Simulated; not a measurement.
LuBrO

The calculation's input:

```
crystal:
  lattice:
    - [3.752207364, 0.0, 0.0]
    - [0.0, 3.752207364, 0.0]
    - [0.0, 0.0, 8.4092545341]
  atoms:
    - { symbol: Lu, position: [0.5, 0.0, 0.131366391] }
    - { symbol: Lu, position: [0.0, 0.5, 0.868633609] }
    - { symbol: O, position: [0.0, 0.0, 0.0] }
    - { symbol: O, position: [0.5, 0.5, 0.0] }
    - { symbol: Br, position: [0.5, 0.0, 0.6736715525] }
    - { symbol: Br, position: [0.0, 0.5, 0.3263284475] }
basis:
  ecutwfc: 500
  ecutrho_ratio: 4
kpoints:
  mp_grid: { grid: [8, 8, 4] }
hamiltonian:
  xc: r2scan
scf:
  occupations: { method: gaussian, width: 0.05 }
output:
  forces: true
  stress: true
  eigenvalues: true
  eigenstates:
    nscf_kmesh: { grid: [12, 12, 6] }
    de_dk: true
    e_range: [-2.5, 7.317537134461]
  write_density: true
  write_potential: true
  elf: true
  volumetric_format: npy
```

Launched as:

```sh
dft run input.yaml --threads 8 --pin off --max-ram 15360MiB --backend cpu --events-out ev --progress --plain --runs-dir out
```

Below, planes, directions and counts refer to the conventional cell (a = 3.75 Å, b = 3.75 Å, c = 8.41 Å, α = 90.00°, β = 90.00°, γ = 90.00°).

Space group P4/nmm; started from the PbFCl prototype.

Computed with an electronic-structure code, DFT r2SCAN, scalar-relativistic, plane waves, PAW.

In a PAW calculation such maps are meaningful between the atoms, not at the nuclei.

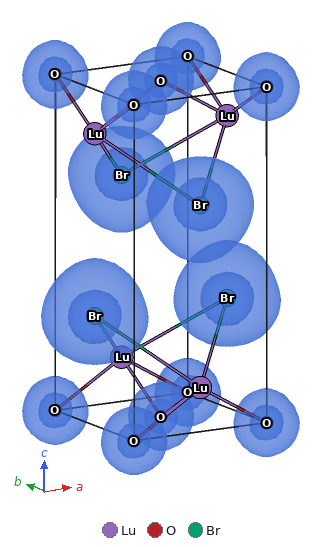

Figure 1. Isosurface of the electron localisation function at 0.75 (blue), seen at an oblique angle. Core shells and regions of very low density are left out. Sticks mark near contacts.

What do the ELF domains correspond to?

The ELF exceeds this value in two regions wrapped around Br (the valence shell of each) and two regions wrapped around O (the valence shell of each), counted in one cell of 6 atoms. Any copies at cell faces, edges or corners count once. Along the contacts the grid gives the following. Lu–O (2.18 Å): the ELF peaks at about 0.85 in the valence shell of O, 0.6 Å from its nucleus, and drops to about 0.15 between the two atoms (no localised pair shows between them). Lu–Br (3.12 Å): the ELF is about 0.25 at the midpoint and 0.05 at its lowest between the atoms; no localised pair shows between them.

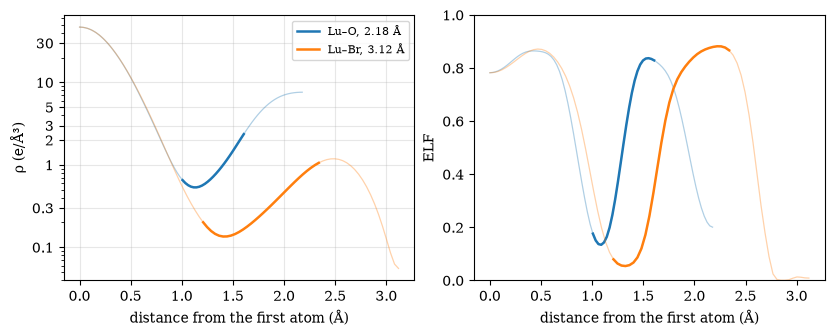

Figure 2. Valence pseudo-density and ELF along straight lines between neighbouring atoms. Thin, pale parts lie inside the atomic spheres.

Compare the contacts.

Lu–O (2.18 Å): ρ is about 0.54 e/Å³ halfway; the ELF peaks at about 0.85 in the valence shell of O, 0.6 Å from its nucleus, and drops to about 0.15 between the two atoms: no localised pair shows between them.
Lu–Br (3.12 Å): ρ is about 0.15 e/Å³ halfway, with its minimum of 0.14 e/Å³ about 1.4 Å from Lu; the ELF is about 0.25 at the midpoint and 0.05 at its lowest between the atoms (no shared electron pair shows on this line).

Does the calculation make it a metal, or give it a gap?

It is gapped, with a Kohn–Sham gap of 4.8 eV at the computed k-points, an upper bound to the gap of this method.

The r2SCAN single point behind this (6 atoms in its input) took 11 s of wall time on 8 threads of Arm Neoverse V2, with a peak memory of 1.1 GiB. The host was shared with other jobs. The program was a development build.
